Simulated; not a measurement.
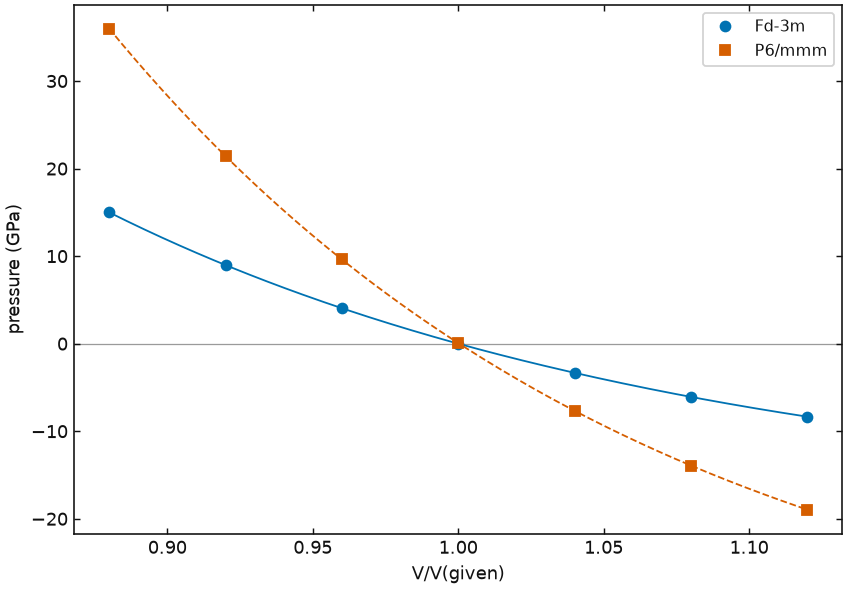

Figure. Pressure against V/V(given), with one curve for each structure, for Cr.

Settings that differ: Fd-3m: k mesh 12×12×12; P6/mmm: k mesh 10×10×15; V(given) differs: Fd-3m 17.34 Å³/atom, P6/mmm 12.26 Å³/atom.

The fitted equilibrium volumes, smallest first, are P6/mmm 12.24, Fd-3m 17.28 Å³/atom. The fitted bulk moduli, smallest first, are Fd-3m 92, P6/mmm 215 GPa. For Fd-3m, the pressure falls from 15.00 GPa at V/V(given) 0.88 to −8.34 GPa at 1.12, and changes sign near 1.00. For P6/mmm, the pressure falls from 35.99 GPa at V/V(given) 0.88 to −18.96 GPa at 1.12, and changes sign near 1.00.

Method: plane-wave DFT, scalar-relativistic PAW made under PBE with cores redone for the functional, no dispersion; the given relaxed cell is scaled uniformly, energy at zero smearing counts from the unscaled cell, pressure at the given Fermi-Dirac smearing is positive in compression. Level: BLYP, no spin polarisation.

```csv
setting,value
wave cutoff,420 eV
smearing width,0.1 eV
```

Limits of the calculation: held non-magnetic: a magnetic state may lie lower.

Time and hardware: 14 timed runs behind this (BLYP equation of state; inputs of 2 to 3 atoms) needed 0.64 to 3.8 s of wall time each (median 1.8 s), on 2 threads of Intel Xeon 6975P-C (Granite Rapids) or Intel Xeon Platinum 8259CL (Skylake/Cascade Lake). The hosts were shared, and the program was a development build.
